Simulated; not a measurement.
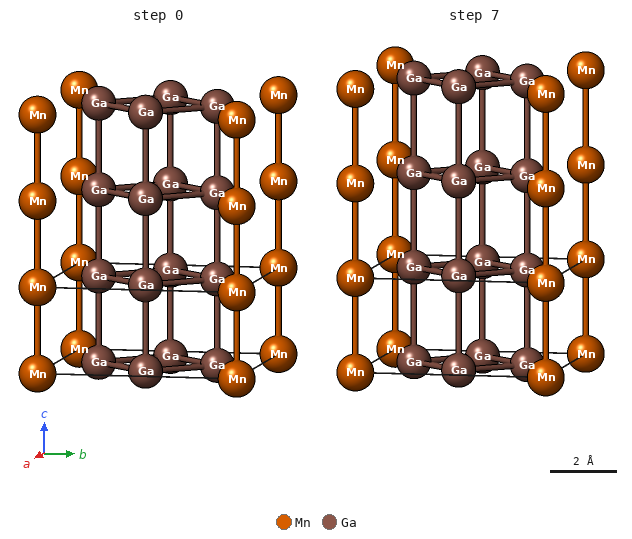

The structure of a crystal of MnGa4 (a generated structure, set up in P4/mmm) (coarse preliminary run) before (left) and after (right) a relaxation, at one scale.

A ball-and-stick model of the cell of the calculation, repeated 1 × 1 × 3 with one cell outlined, seen slightly off an axis.

All numbers below come from DFT PBE, scalar-relativistic, plane waves, PAW. Settings: plane-wave cutoff 420 eV; k-point mesh 4 × 4 × 6; occupations gaussian; smearing width 0.1 eV; collinear spin; cell and atoms relaxed; force threshold 0.04 eV/Å; at most 70 steps.

> Describe what moved and what it gained.

No atom moves by more than 0.005 Å relative to the cell. The volume changes by +0.1 %, with a = b 6.246 → 5.973 Å (−4.4 %), c 2.671 → 2.924 Å (+9.5 %). Among the contacts that change: Ga–Ga 2.671 → 2.924 Å, Mn–Mn 2.671 → 2.924 Å, Ga–Ga 2.630 → 2.511 Å, Ga–Ga 2.526 → 2.422 Å. The space group stays P4/mmm (No. 123). The energy falls by 38.2 meV per atom in 6 accepted moves (7 points after the start). The largest force component goes from 0.12 to 0.0072 eV/Å. The pressure goes from 0.32 to 0.17 GPa. At 1 point the geometry stayed and the basis and grid were re-selected for the new cell (energy shift of 0.4 meV per atom at most each time). The run took 35 s on 1 thread of AMD EPYC 9R45 96-Core Processor (Zen 5), with other jobs on the host, peak memory 0.56 GiB.

Limits of the set-up: the k-point mesh may be coarse for a cell with partly filled bands.
